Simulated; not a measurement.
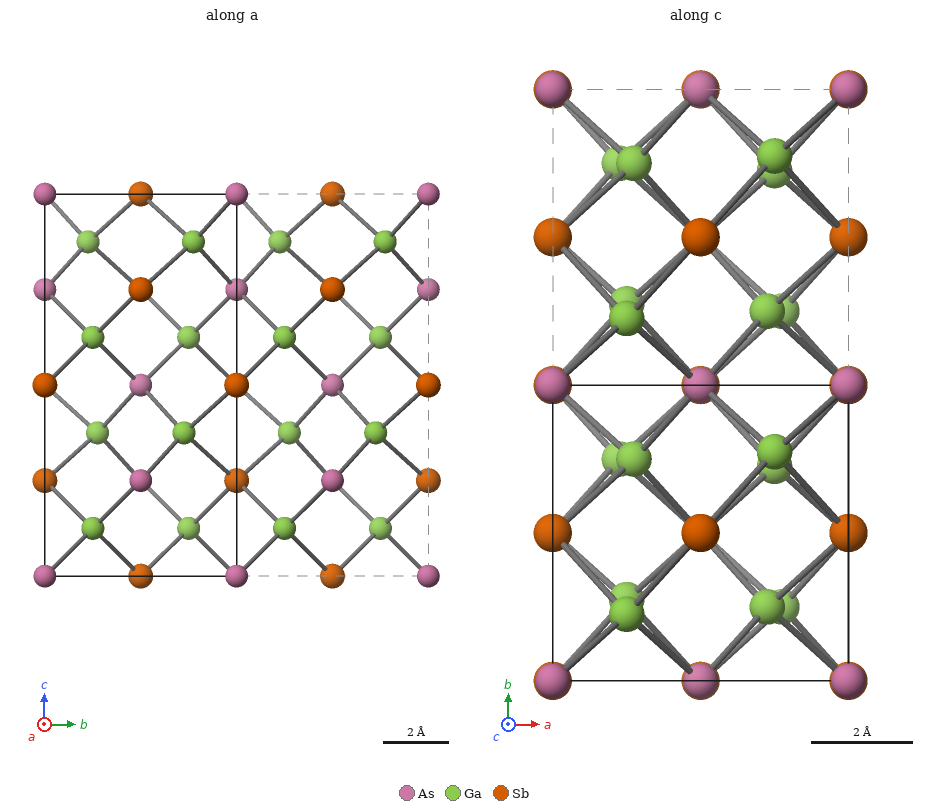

The image is a ball-and-stick drawing of a crystal, viewed along the a axis and along the c axis. The picture spans 1×2×1 cells, one conventional unit cell being drawn with solid lines.

Ga$_{2}$SbAs, space group I-42d (No. 122), a = 5.90 Å, b = 5.90 Å, c = 11.77 Å, α = 90.00°, β = 90.00°, γ = 90.00°.

Theory: difference of finished runs, DFT, PBE0, plane waves, PAW. Numerical settings: an energy cutoff of 420 eV.

Predict the gap.

Answer. A semiconductor at this level, with a gap of 1.52 eV.

The model was built from a structure type filled with these elements by a generator (whether the compound takes this form wasn't checked). Earlier steps of the study, as a rule a relaxation of our own, may have changed the cell and positions, so they can lie some per cent off the listed ones. It went into a calculation with the program.
